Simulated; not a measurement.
# Se: what the fields show

Input file:

```
crystal:
  lattice:
    - [0.0, 3.167046841, 3.167046841]
    - [3.167046841, 0.0, 3.167046841]
    - [3.167046841, 3.167046841, 0.0]
  atoms:
    - { symbol: Se, position: [0.125, 0.125, 0.125] }
    - { symbol: Se, position: [0.875, 0.875, 0.875] }
hamiltonian:
  xc: pbe
  pseudopotentials:
    kind: paw
    paw:
      Se: "pseudopotentials/Se.paw"
basis:
  ecutwfc: 420
  fft_grid_basis: typed
kpoints:
  mp_grid: { grid: [5, 5, 5], shift: [0, 0, 0] }
magnetization:
  spin_polarized: false
scf:
  occupations: { method: fermi_dirac, width: 0.1 }
output:
  write_density: true
  write_potential: true
  elf: true
  volumetric_format: npy
```

Command:

```sh
dft run input.yaml --threads 4 --pin off --max-ram 8192MiB --backend cpu --events-out ev --progress --plain --runs-dir out
```

Below, planes, directions and counts refer to the conventional cell (a = 6.33 Å, b = 6.33 Å, c = 6.33 Å, α = 90.00°, β = 90.00°, γ = 90.00°).

Space group Fd-3m; set up as Se, diamond; a generated structure, not necessarily the stable one.

Computed with DFT, PBE, plane waves (420 eV) with PAW, scalar-relativistic.

Core electrons are frozen (PAW), and the valence fields are smoothed inside the atomic spheres.

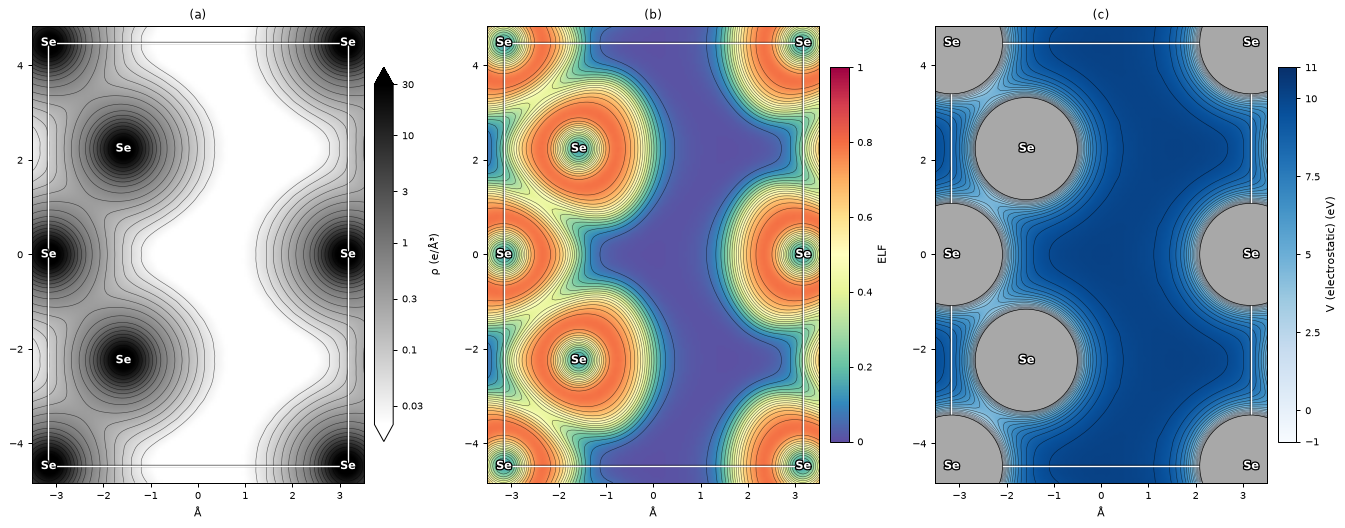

Figure 1. (a) valence electron density; (b) electron localisation function; (c) electrostatic potential energy of an electron on the (011) plane of the conventional cell. Grey discs cover the atomic cores in the potential map.

Read the bonding off the picture.

The section cuts through Se sites.
Se–Se (2.74 Å): the density is about 0.33 e/Å³ at the midpoint; the ELF is about 0.45 at the midpoint.
Between the atoms the lowest density in this plane is 0.007 e/Å³.
Outside the cores the potential energy rises away from the atoms and is highest about 2.7 Å from the nearest atoms; its zero is arbitrary.

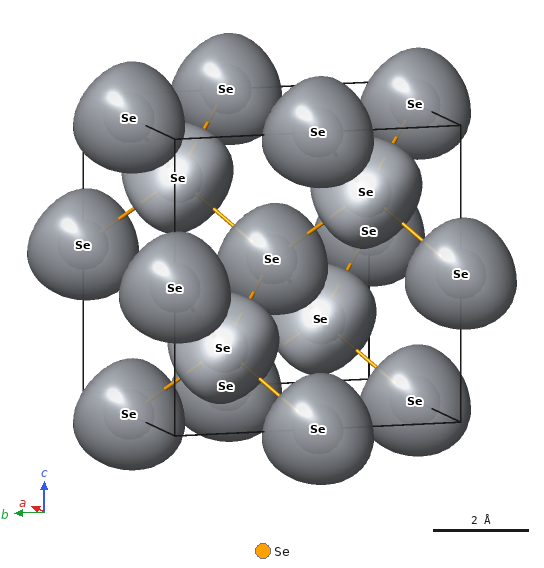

Figure 2. Isosurface of the ELF at 0.65 (grey), seen at an oblique angle. Core shells and regions of very low density are left out. Sticks mark near contacts.

Identify the bonds, lone pairs and shells in this picture.

The ELF exceeds this value in eight regions wrapped around Se (the valence shell of each), counted in one cell of 8 atoms. Any copies at cell faces, edges or corners count once.

Does the calculation make it a metal, or give it a gap?

It has no gap at the Fermi level at this level of theory.

Cost: the run behind this (2 atoms in its input) took 0.36 s on 4 threads of Arm Neoverse V2, with a peak memory of 0.29 GiB. The host was shared, so the time is rough. The program was a development build.
